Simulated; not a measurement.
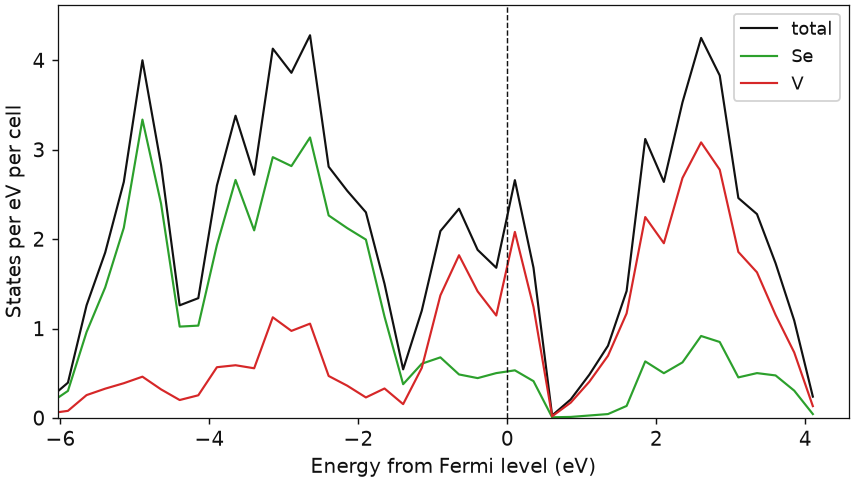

Density of states. Energies are counted from the Fermi level. The partial curves are projected on Löwdin-orthogonalised atomic shells.

The material is LiVSe₂, space group P-3m1, 4 atoms in the cell, a structure borrowed from another compound; a = 3.62 Å, b = 3.62 Å, c = 6.30 Å, α = 90.00°, β = 90.00°, γ = 60.00°.

DFT with r2SCAN, PAW plane waves, spin-orbit coupling, 6×6×3 k mesh, 500 eV cutoff, Fermi-Dirac smearing of 0.1 eV.

Q: Metal or insulator, and how many states lie at the Fermi level?

A: It is a metal. The density of states at the Fermi level is about 2.2 per eV and cell (mean within 0.25 eV), or 0.54 per atom.

Q: What carries the states at the Fermi level?

A: By projected weight, the states within 0.3 eV of the Fermi level are V (75 %) and Se (25 %).

The run is magnetic, with a net spin moment of 2.0 μB a cell, so time reversal doesn't pair the spinor levels. The structure was built from a prototype or by substitution, so it need not be a known phase. The atoms aren't at rest in this cell (largest force 0.7 eV/Å), so the relaxed material can differ.

Cost: the run behind this (4 atoms in its input) took 1.7 min (wall time) on 2 threads (processor not recorded). The program was a development build.
